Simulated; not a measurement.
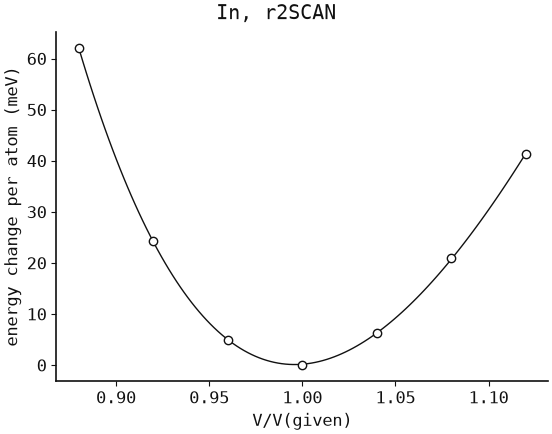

The picture above shows the energy change per atom against V/V(given) for In, space group Pm-3m (No. 221).

Cell as given: a = 3.044 Å, b = 3.044 Å, c = 3.044 Å, α = 90.00°, β = 90.00°, γ = 90.00°; 1 atom.

Method: plane-wave DFT, scalar-relativistic PAW made under PBE with cores redone for the functional, no dispersion; the given relaxed cell is scaled uniformly, energy at zero smearing counts from the unscaled cell, pressure at the given Fermi-Dirac smearing is positive in compression. Level: r2SCAN, no spin polarisation.

wave cutoff 500 eV; smearing width 0.1 eV; k mesh 12×12×12.

V(given) is 28.20 Å³/atom.

This calculation gives: equilibrium volume 28.08 Å³/atom and bulk modulus 39.6 GPa.

Now the level changes from r2SCAN to PBE, each curve being scaled from that level's own relaxed cell. The second calculation uses wave cutoff 420 eV and k mesh 11×11×11. How do these quantities change?

The equilibrium volume rises from 28.08 to 29.68 Å³/atom (+5.7 %) and the bulk modulus falls from 39.6 to 30.9 GPa (−22 %).

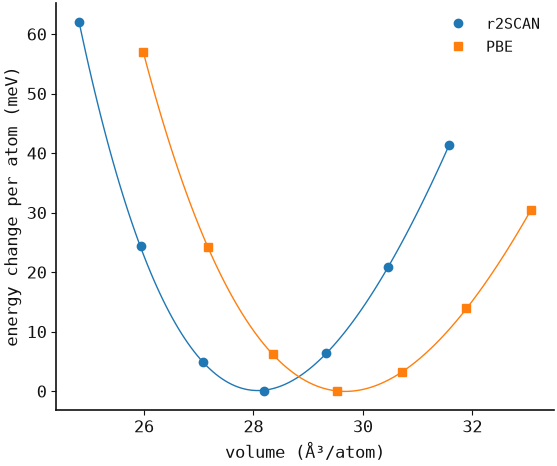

The two results together.

V0 and the bulk modulus come from third-order Birch–Murnaghan fits.

Wall times: PBE equation of state (7 runs), 1.7 to 2.2 s each; r2SCAN equation of state (7 runs), 5.7 to 8 s each. They ran on one thread of Intel Xeon Platinum 8259CL (Skylake/Cascade Lake). This isn't a like-for-like benchmark. The hosts were shared, and the program was a development build.
